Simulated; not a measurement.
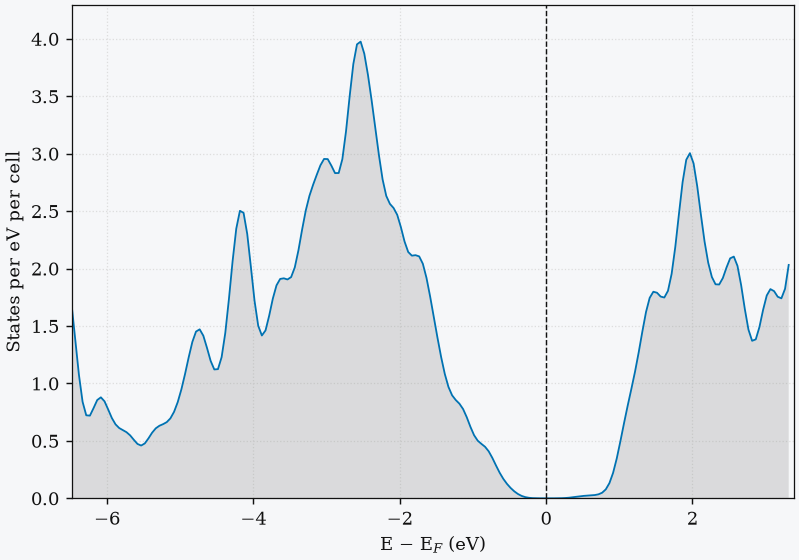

Density of states of GaAs, space group P6_3mc (No. 186), 4 atoms in the cell, wurtzite type. Level of theory: DFT, r2SCAN, plane waves, PAW, no spin polarisation, 12×12×4 k mesh, 500 eV cutoff. Energies are counted from the Fermi level, put mid-gap where there is a gap. The curve is built from the levels of the k mesh with Gaussians 0.3 eV wide, which also blur the band edges.

There is a gap; over the k points computed it is 0.97 eV (direct among those points). Within the window shown, the tallest peak of the filled states lies 2.0 eV under the valence-band top, at about 4 states per eV and cell.

The r2SCAN single point behind this (4 atoms in its input) took 25 s of wall time on 2 threads of Arm Neoverse V1. The host was shared, and the program was a development build.
